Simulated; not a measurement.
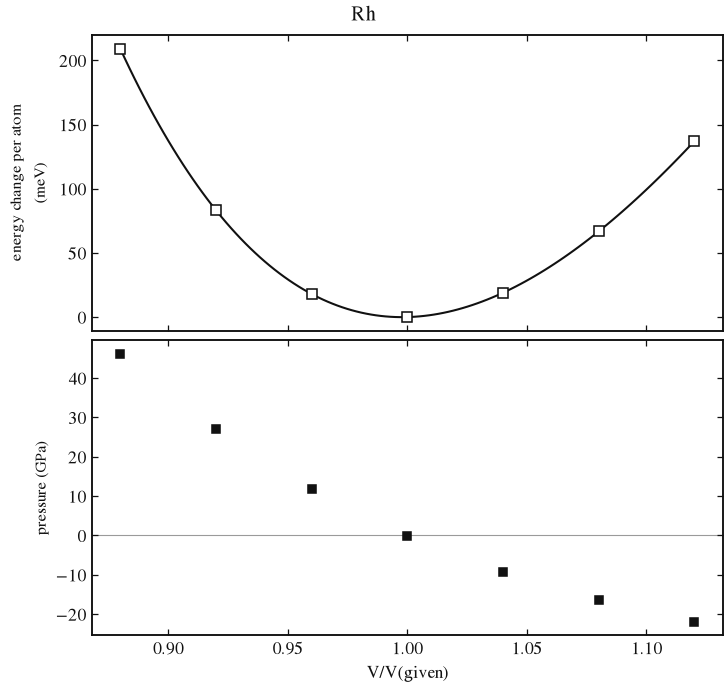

Method: plane-wave DFT, scalar-relativistic PAW made under PBE with cores redone for the functional, no dispersion; the given relaxed cell is scaled uniformly, energy at zero smearing counts from the unscaled cell, pressure at the given Fermi-Dirac smearing is positive in compression. Level: r2SCAN, no spin polarisation.

```
       setting     value
   wave cutoff    500 eV
smearing width    0.1 eV
        k mesh  10×10×13
```

Structure:
```yaml
crystal:
  lattice:
    - [4.30291, 0.00000, 0.00000]
    - [-2.15146, 3.72643, 0.00000]
    - [0.00000, 0.00000, 2.64036]
  atoms:
    - { symbol: Rh, position: [0.00000, 0.00000, 0.00000] }
    - { symbol: Rh, position: [0.33333, 0.66667, 0.50000] }
    - { symbol: Rh, position: [0.66667, 0.33333, 0.50000] }
```

Energy change per atom and pressure against V/V(given) for Rh, space group P6/mmm (No. 191).

V(given) is 14.11 Å³/atom.

A third-order Birch–Murnaghan fit gives V0 = 14.08 Å³/atom, B0 = 264 GPa and B′ = 5.1. The energy change per atom is 209 meV at V/V(given) 0.88 and 137 meV at 1.12; the lowest computed point is at V/V(given) 1.00 (0 meV), in a single well. The pressure falls from 46.25 GPa at V/V(given) 0.88 to −22.01 GPa at 1.12, and changes sign near 1.00.

One of the inputs:
```
crystal:
  lattice:
    - [4.24475958, 0.0, 0.0]
    - [-2.12237979, 3.6760696292, 0.0]
    - [0.0, 0.0, 2.6046735273]
  atoms:
    - { symbol: Rh, position: [1.0, 1.0, 0.0] }
    - { symbol: Rh, position: [0.3333333333, 0.6666666667, 0.5] }
    - { symbol: Rh, position: [0.6666666667, 0.3333333333, 0.5] }
hamiltonian:
  xc: r2scan
  pseudopotentials:
    kind: paw
    paw:
      Rh: "pseudopotentials/Rh.paw"
basis:
  ecutwfc: 500
  fft_grid_basis: typed
kpoints:
  mp_grid: { grid: [10, 10, 13], shift: [0, 0, 0] }
magnetization:
  spin_polarized: false
scf:
  occupations: { method: fermi_dirac, width: 0.1 }
  lower_state_search: "off"
output:
  stress: true
```

Command:
```bash
dft run input.yaml --threads 1 --pin off --max-ram 3584MiB --backend cpu --events-out ev --progress --plain --runs-dir out
```

Timing: 7 timed runs behind this (r2SCAN equation of state; inputs of 3 atoms) needed 18 to 33 s of wall time each (median 25 s), on one thread of Intel Xeon Platinum 8259CL (Skylake/Cascade Lake). The hosts were shared, so the times are rough. The program was a development build.
